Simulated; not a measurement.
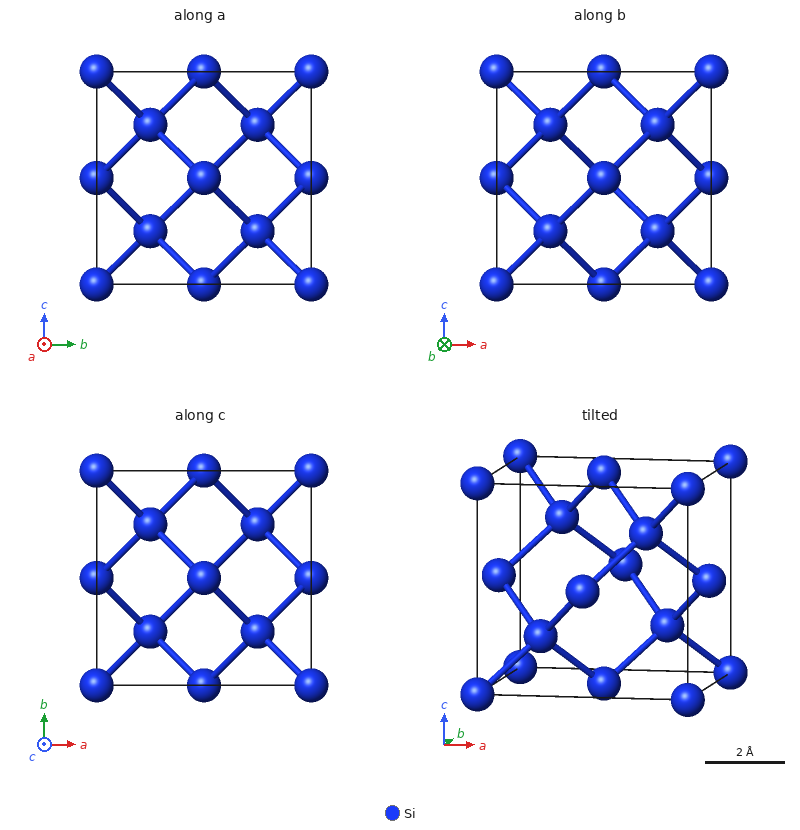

The figure gives a ball-and-stick picture of the atoms, viewed along the a axis, along the b axis, along the c axis and slightly off an axis. Thin lines show the drawn cell (a repeat of the simulation cell), with boundary atoms drawn in all their periodic places.

Lattice parameters: a = 5.4442 Å, b = 5.4442 Å, c = 5.3980 Å, α = 90.000°, β = 90.000°, γ = 90.000°.

Q: Set out the cell and atoms as a CIF in P1 with every atom of the cell.

A:
```cif
data_structure
_symmetry_space_group_name_H-M 'P 1'
_symmetry_Int_Tables_number 1
_cell_length_a 5.4442
_cell_length_b 5.4442
_cell_length_c 5.3980
_cell_angle_alpha 90.000
_cell_angle_beta 90.000
_cell_angle_gamma 90.000
_cell_volume 159.99
loop_
_atom_site_label
_atom_site_type_symbol
_atom_site_fract_x
_atom_site_fract_y
_atom_site_fract_z
_atom_site_occupancy
Si1 Si 0.0000 0.0000 0.0000 1
Si2 Si 0.2500 0.2500 0.2500 1
Si3 Si 0.5000 0.5000 0.0000 1
Si4 Si 0.7500 0.7500 0.2500 1
Si5 Si 0.5000 0.0000 0.5000 1
Si6 Si 0.7500 0.2500 0.7500 1
Si7 Si 0.0000 0.5000 0.5000 1
Si8 Si 0.2500 0.7500 0.7500 1
```

It goes back to a structure type filled with this element by a generator (whether the element takes this form wasn't checked). The cell was then strained or its atoms displaced on purpose. The program was used for an electronic-structure calculation on it.

The HSE06 single point behind this (2 atoms in its input) took 21 s on 4 threads (processor not recorded). The command was `dft run input.yaml --threads 4 --pin off --max-ram 3686MiB --backend cpu --events-out ev --progress --plain --runs-dir out`. The program was a development build.
